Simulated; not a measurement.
System BaS (space group P6_3/mmc, No. 194); source of the atomic positions: the geometry relaxed with DFT, PBEsol, plane waves, PAW.

```cif
data_structure
_symmetry_space_group_name_H-M 'P6_3/mmc'
_symmetry_Int_Tables_number 194
_cell_length_a 4.3360
_cell_length_b 4.3360
_cell_length_c 7.6549
_cell_angle_alpha 90.000
_cell_angle_beta 90.000
_cell_angle_gamma 120.000
_cell_volume 124.64
loop_
_atom_site_label
_atom_site_type_symbol
_atom_site_symmetry_multiplicity
_atom_site_Wyckoff_symbol
_atom_site_fract_x
_atom_site_fract_y
_atom_site_fract_z
_atom_site_occupancy
Ba1 Ba 2 d 0.33333 0.66667 0.75000 1
S1 S 2 a 0.00000 0.00000 0.50000 1
```

Describe how the polyhedra about Ba are linked (bonds: Ba–S below 3.5 Å).

Ba: BaS6 trigonal prism, sharing edges with twelve neighbours and corners with six neighbours.

They form a three-dimensional framework of corner- and edge-sharing trigonal prisms.

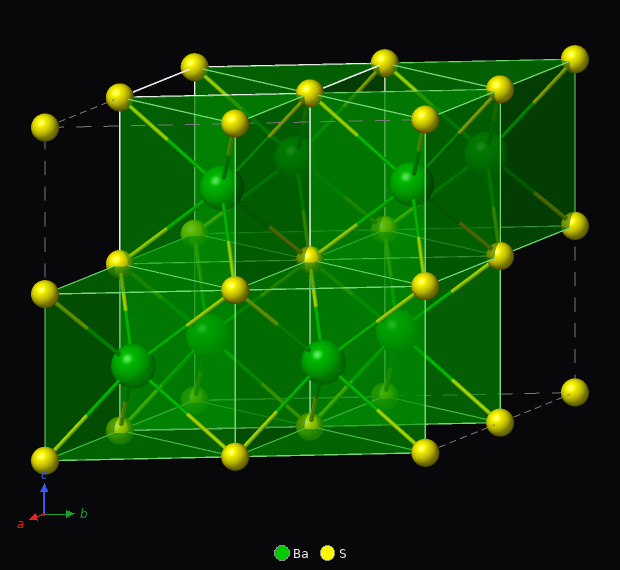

Polyhedra are drawn about Ba (bonds: Ba–S below 3.5 Å); other atoms are plain spheres.

Time and hardware: the PBEsol relaxation behind this (16 atoms in its input) took 1.8 min of wall time on one NVIDIA H100 GPU, with 2 threads of AMD EPYC 7R13 (Zen 3). The host was shared with other jobs. The program was a development build.
